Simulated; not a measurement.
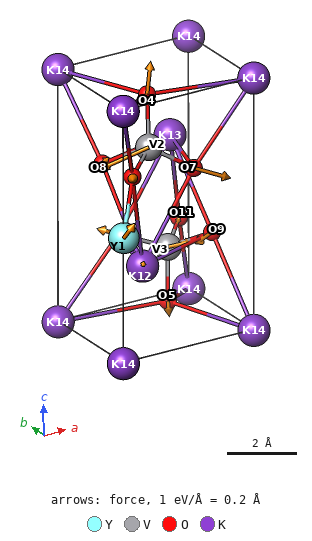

Starting geometry of solid K$_{3}$YV$_{2}$O$_{8}$ (a generated structure, set up in P1) with the computed forces as orange arrows. The picture is a ball-and-stick view of the cell of the calculation, reduced to other axes, seen slightly off an axis. Lengths and directions refer to the drawn axes.

The start is a distorted structure.

Level of theory: DFT, PAW plane waves, PBE.

Input
```yaml
crystal:
  lattice:
    - [5.80668766, -0.0048282, 0.00287927]
    - [-2.90752518, 5.04976651, 0.00382734]
    - [0.0037303, 0.00787938, 7.55574223]
  atoms:
    - { symbol: "Y", position: [0.01828574, 0.00834853, 0.49082709] }
    - { symbol: V, position: [0.66610425, 0.31224081, 0.7553169], spin: 2.0 }
    - { symbol: V, position: [0.35224424, 0.67303301, 0.25745473], spin: 2.0 }
    - { symbol: O, position: [0.67692068, 0.32835731, 0.96287766] }
    - { symbol: O, position: [0.34056015, 0.66593839, 0.0452378] }
    - { symbol: O, position: [0.35230561, 0.18698624, 0.68368116] }
    - { symbol: O, position: [0.81369654, 0.18166499, 0.65801564] }
    - { symbol: O, position: [0.81054734, 0.646168, 0.65986915] }
    - { symbol: O, position: [0.18973765, 0.33883082, 0.34924103] }
    - { symbol: O, position: [0.19423599, 0.81985238, 0.32334535] }
    - { symbol: O, position: [0.67844207, 0.83392271, 0.3261853] }
    - { symbol: K, position: [0.69265534, 0.36238147, 0.27889331] }
    - { symbol: K, position: [0.3142592, 0.63619196, 0.7084044] }
    - { symbol: K, position: [0.99006194, 0.99238587, 0.9975262] }
kpoints:
  mp_grid: { grid: [4, 4, 3], shift: [0.0, 0.0, 0.5] }
magnetization:
  spin_polarized: true
scf:
  occupations: { method: fermi_dirac }
  lower_state_search: "off"
hamiltonian:
  pseudopotentials: { kind: paw }
  xc: pbe
basis:
  ecutwfc: 420
  fft_grid_basis: typed
relax:
  max_steps: 40
  f_tol: 0.03
output:
  forces: true
  stress: true
  eigenvalues: true
  bader: false
  populations: true
  elf: true
  write_potential: true
  volumetric_format: npy
  dos:
    e_range: [-12, 8]
    de: 0.05
    projected: { site_lists: { K: [K], O: [O], V: [V], "Y": ["Y"] } }
  write_density: true
checkpoint:
  read: saved_state
```

Run as
```bash
dft run input.yaml --threads 2 --pin off --max-ram 4096MiB --backend cpu --events-out ev --progress --plain --runs-dir out
```

What follows when this structure is relaxed?

It isn't relaxed: the largest force vector, on V2, is 7.85 eV/Å. The final displacements follow the starting forces only in part (cosine between the two patterns 0.32). The atom that moves furthest is O9 (0.38 Å along [1 −1 −3]). By element the largest moves are O 0.38 Å, K 0.30 Å, V 0.17 Å, Y 0.09 Å. The cell doesn't change. Among the contacts that change: O10–K13 3.292 → 2.860 Å, O7–K12 3.247 → 2.873 Å, O9–K14 3.188 → 2.822 Å, O9–K13 3.107 → 3.431 Å. Among the angles between lasting bonds that change: K12–O9–K12 158.8° → 177.0°, Y1–O9–V3 169.5° → 152.4°, Y1–O10–V3 163.3° → 178.9°. The space group stays P1 (No. 1). The energy falls by 1.939 eV per cell of the calculation in 8 accepted moves (9 points after the start). Largest force component: 5.5 eV/Å at the start, 0.025 eV/Å at the end. The line search rejected the trial step at point 3 of the run, counted from 0. The program noted that the starting moments weren't kept. Cost: 5.5 min on 2 threads of AMD EPYC 9R14 (Zen 4), on a shared host, peak memory 1 GiB.
